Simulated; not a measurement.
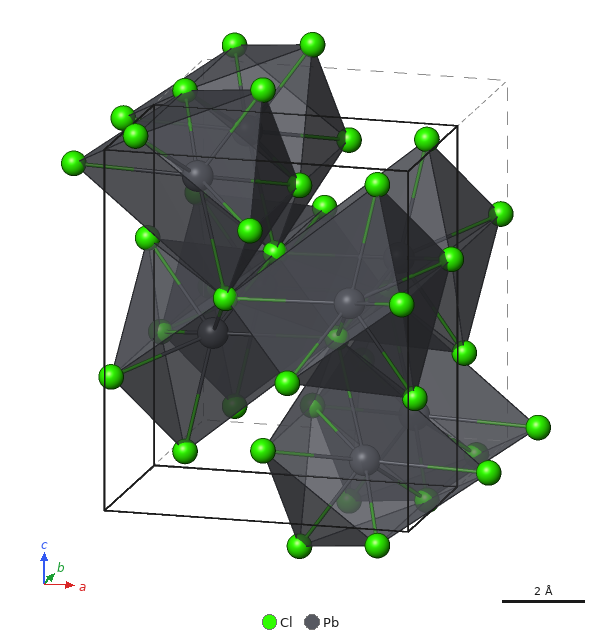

Polyhedral representation of a periodic structure, projected slightly off an axis. The solid frame is a single conventional unit cell within a 1×2×1 block. A few atoms beyond the faces are included.

PbCl2, space group Pnma (No. 62), a = 7.70 Å, b = 4.52 Å, c = 9.12 Å, α = 90.00°, β = 90.00°, γ = 90.00°.

Setup: DFT, PAW plane waves, r2SCAN; a basis cut at 500 eV, k-points about 0.23 Å⁻¹ apart, Methfessel-Paxton smearing of 0.078 eV, no spin polarisation.

Q: Is the electronic structure metallic or gapped?

A: An insulator at this level, with a gap of 4.32 eV on the k-mesh (the true edges may lie between mesh points, so the gap can be somewhat smaller).

Q: What pressure does the calculation give for this cell?

A: The computed pressure is 0.3 GPa (compressed: it would expand).

Shown is a generated cell, made by putting these elements into a known structure type (the compound may or may not exist in this form), as it stood before any relaxation. The program was used for an electronic-structure calculation on it.

Run time: the run behind this (12 atoms in its input) needed 3 min of wall time on one thread (processor not recorded). Command: `dft run input.yaml --threads 1 --pin off --max-ram 2560MiB --backend cpu --events-out ev --progress --plain --runs-dir out`. The program was a development build.
